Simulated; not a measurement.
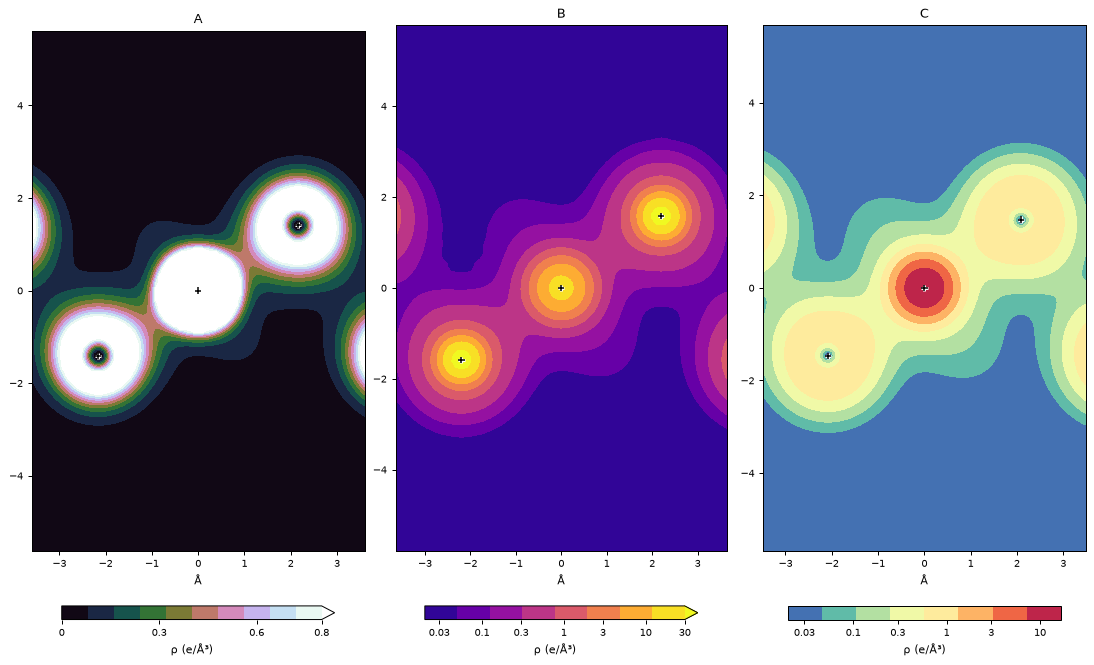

The valence pseudo-density of 3 systems, each on a plane through atoms (crosses mark nuclei in the plane).

The calculation used DFT, r2SCAN with spin-orbit coupling, plane waves, PAW.

System 1: SnSe₂ (slab), the (110) plane of the calculation cell, a cut from vacuum to vacuum. Started from the 1T monolayer prototype, which need not be the ambient phase; changed on purpose from its base cell (uniaxial x strain -1.0%).

System 2: ZrS₂ (slab), the (110) plane of the calculation cell, a cut from vacuum to vacuum. Started from the 1T monolayer prototype, which need not be the ambient phase; changed on purpose from its base cell (uniaxial x strain +2.0%).

```xyz
3
Lattice="3.7666 0.0000 0.0000 -1.8833 3.1980 0.0000 0.0000 0.0000 30.4369" Properties=species:S:1:pos:R:3 pbc="T T T"
Zr    0.0000    0.0000    8.9999
S     0.0000    2.1405   10.4180
S     1.8833    1.0575    7.5821
```

System 3: SnS₂ (slab), the (110) plane of the calculation cell, a cut from vacuum to vacuum. Started from the 1T monolayer prototype, which need not be the ambient phase; changed on purpose from its base cell (uniaxial x strain -2.0%).

```
Sn S
1.0
     3.59717    0.00000    0.00000
    -1.79858    3.17882    0.00000
     0.00000    0.00000   29.68792
Sn S
1 2
Direct
  0.00000 0.00000 0.30315
  0.33321 0.66642 0.35282
  0.66679 0.33358 0.25349
```

**Match each panel to its system.**

Panel A is system 2, ZrS₂: the plane holds Zr and S. Zr–S (2.58 Å): ρ is about 0.43 e/Å³ halfway. Panel B is system 1, SnSe₂: the plane holds Sn and Se. Sn–Se (2.71 Å): ρ at the midpoint is about 0.4 e/Å³. Panel C is system 3, SnS₂: the plane holds Sn and S. Sn–S (2.56 Å): ρ at the midpoint is about 0.47 e/Å³.

Timing: 3 timed runs behind this (inputs of 3 atoms) took 10 to 24 s of wall time each, on one NVIDIA H100 GPU, with 2 threads of AMD EPYC 7R13 (Zen 3). The hosts were shared, and the program was a development build.
